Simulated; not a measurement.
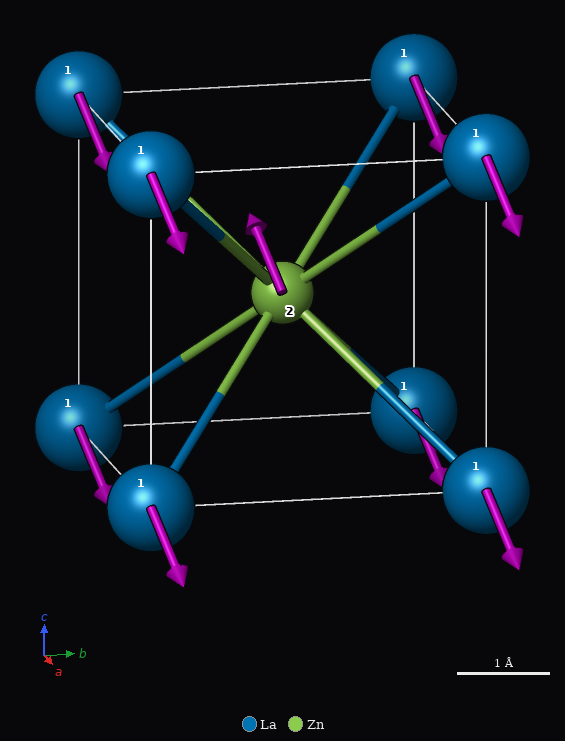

Crystalline LaZn (built on the CsCl type). The purple arrows show how the atoms are displaced (without the part that the change of the cell carries along), magnified 10 times. Besides, the cell is strained by +1.9 % roughly along [1 −1 −3], −0.1 % along [2 −1 1], −1.1 % along [1 2 0] (volume +0.6 %). A ball-and-stick model of the cell of the calculation, seen slightly off an axis.

Theory: DFT PBE, scalar-relativistic, plane waves, PAW. Set-up: plane-wave cutoff 420 eV; k-point mesh 10 × 10 × 10; occupations gaussian; smearing width 0.05 eV; no spin polarisation.

> How are the atoms displaced, and what does the calculation give?

Atoms are displaced by 0.11 Å relative to the cell: La1 0.11 Å along [3 1 −3], Zn2 0.11 Å along [−3 −1 3]. No relaxation follows. Energy change: +26.5 meV per atom. Pressure: 0.0 GPa before, 0.2 GPa after. The principal stresses (compression positive) are 1.2 GPa along [2 3 −1], −0.1 GPa roughly along [2 −1 1], −0.4 GPa along [1 −2 −3]. The largest forces, 0.46 eV/Å, act on La1 and Zn2; on Zn2 it points along [2 1 −2]. The forces point straight back along the displacements (cosine −1.00). Among the bonded contacts that change: La–Zn 3.258 → 3.058 to 3.463 Å. The space group (tolerance 0.01 Å) goes from Pm-3m (No. 221) to P1 (No. 1).

Of two timed runs behind this (PBE single point; inputs of 2 atoms), the shorter took 1.9 s of wall time and the longer 23 s, on 2 threads of Arm Neoverse V1. Launch command: `dft run input.yaml --threads 2 --pin off --max-ram 2662MiB --backend cpu --events-out ev --progress --plain --runs-dir out`. The hosts were shared, and the program was a development build.
